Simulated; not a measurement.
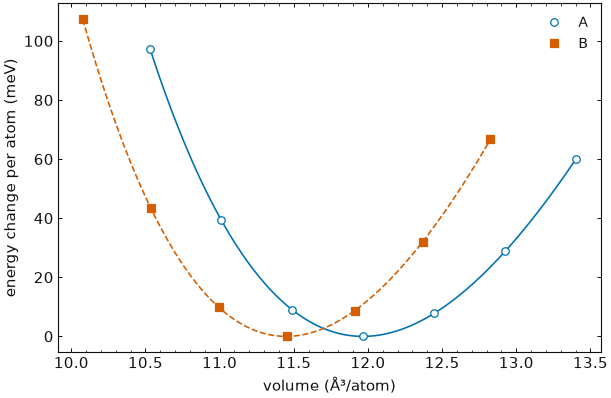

The figure compares two calculations of the energy against volume, each curve from its own zero. The first is for Cu, space group P6_3/mmc (No. 194).

The cell holds 4 atoms.

Calculation: plane-wave DFT, scalar-relativistic PAW made under PBE with cores redone for the functional, no dispersion; the given relaxed cell is scaled uniformly, energy at zero smearing counts from the unscaled cell, pressure at the given Fermi-Dirac smearing is positive in compression. Level: PBE, no spin polarisation.

wave cutoff 420 eV; smearing width 0.1 eV; k mesh 16×16×5.

In the second, the level changes from PBE to r2SCAN, each curve being scaled from that level's own relaxed cell. The second calculation uses wave cutoff 500 eV.

**Which of A and B is the second calculation, and what did the change do?**

B. The equilibrium volume falls from 11.97 to 11.45 Å³/atom (−4.3 %) and the bulk modulus rises from 140 to 162 GPa (+16 %).

V0 and the bulk modulus come from third-order Birch–Murnaghan fits.

Wall time of the runs with 4 atoms in the input: PBE equation of state (7 runs), 11 to 19 s each; r2SCAN equation of state (7 runs), 24 to 47 s each. They ran on one thread of Intel Xeon Platinum 8259CL (Skylake/Cascade Lake). This isn't a like-for-like benchmark. The hosts were shared with other jobs. The program was a development build.
